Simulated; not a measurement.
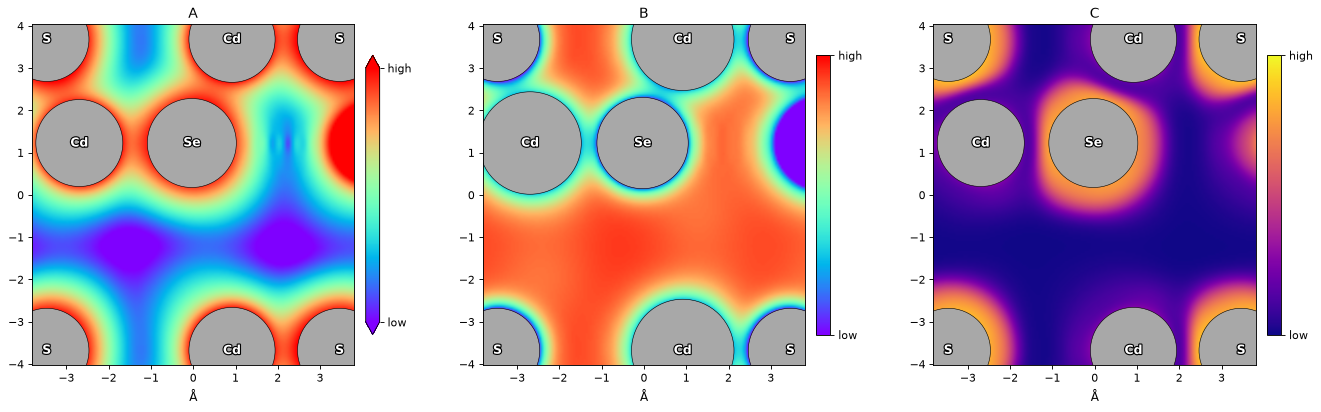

Cd2SeS: 3 fields on the (110) plane of the conventional cell, with unlabelled colour scales. Grey discs cover the atomic cores.

Space group P3m1; started from the ordered alloy on wurtzite lattice prototype, which need not be the ambient phase.

Method: DFT, r2SCAN, plane waves, PAW.

> Which field does each panel show? The fields are: electron localisation function, electrostatic potential energy of an electron and valence pseudo-density.

Panel A: valence pseudo-density. Panel B: electrostatic potential energy of an electron (low next to the atoms, rising into the space between them). Panel C: electron localisation function. From the grid: Cd–S (2.55 Å): the density is about 0.41 e/Å³ at the midpoint; the ELF peaks at about 0.90 in the valence shell of S, 0.9 Å from its nucleus, and is about 0.35 at the midpoint. Cd–Se (2.63 Å): the density is about 0.39 e/Å³ at the midpoint; the ELF is about 0.40 at the midpoint.

The r2SCAN relaxation behind this (4 atoms in its input) took 50 s of wall time on 2 threads of Arm Neoverse V1, with a peak memory of 0.65 GiB. The host was shared with other jobs. The program was a development build.
